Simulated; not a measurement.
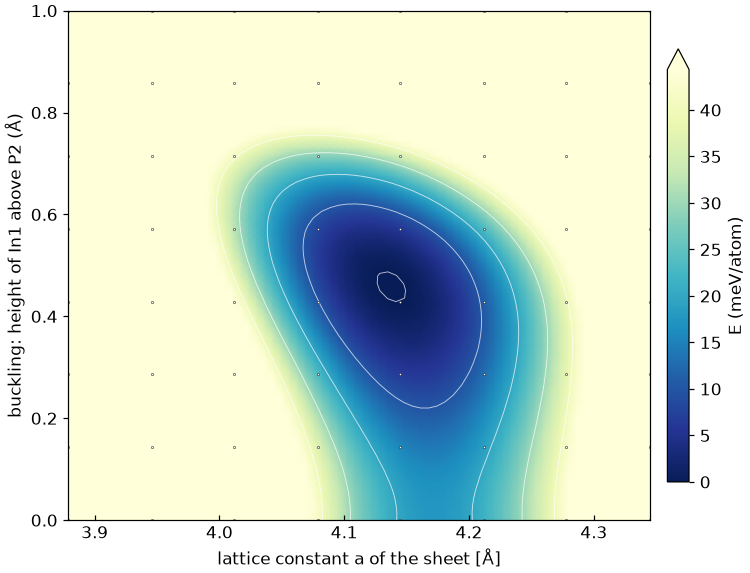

A two-dimensional sheet of InP of the honeycomb type (2 atoms in the cell). The lattice constant and the buckling of a sheet are varied, nothing relaxed. Coordinates scanned: (1) lattice constant a of the sheet (both vectors scaled alike); (2) buckling: height of In1 above P2. Grid: 8 × 8 points. Points are written as (first, second). Energies: meV/atom, counted from the lowest grid point. All numbers below come from an electronic-structure code, DFT LDA, scalar-relativistic, plane waves, PAW. Settings: cutoff 420 eV, k-mesh 9×9×1, gaussian smearing 0.02 eV, no spin polarisation.

The picture shows a smooth colour map with a few white contour lines, dots at the grid points, one colour for all values above the top of the scale. Between grid points the surface is interpolated.

**Estimate the position of the minimum and the force constants in these coordinates.**

The interpolated minimum is at the first coordinate ≈ 4.138 Å, the second coordinate ≈ 0.458 Å. The curvatures there are about 9.5 eV/Å² and 1.5 eV/Å², with a cross term of about 1.5 eV/Å² (per cell of 2 atoms). Round the minimum the valley is somewhat tilted: raising the first coordinate shifts the best value of the second coordinate downwards (coupling k₁₂/√(k₁₁k₂₂) about 0.4).

PAW datasets: the set soft_1.

Run time: the run behind this (2 atoms in its input) took 8.5 min on one thread of Arm Neoverse V1. Launch command: `dft run input.yaml --threads 1 --pin off --max-ram 3072MiB --backend cpu --events-out ev --progress --plain --runs-dir out`. The host was shared, and the program was a development build.
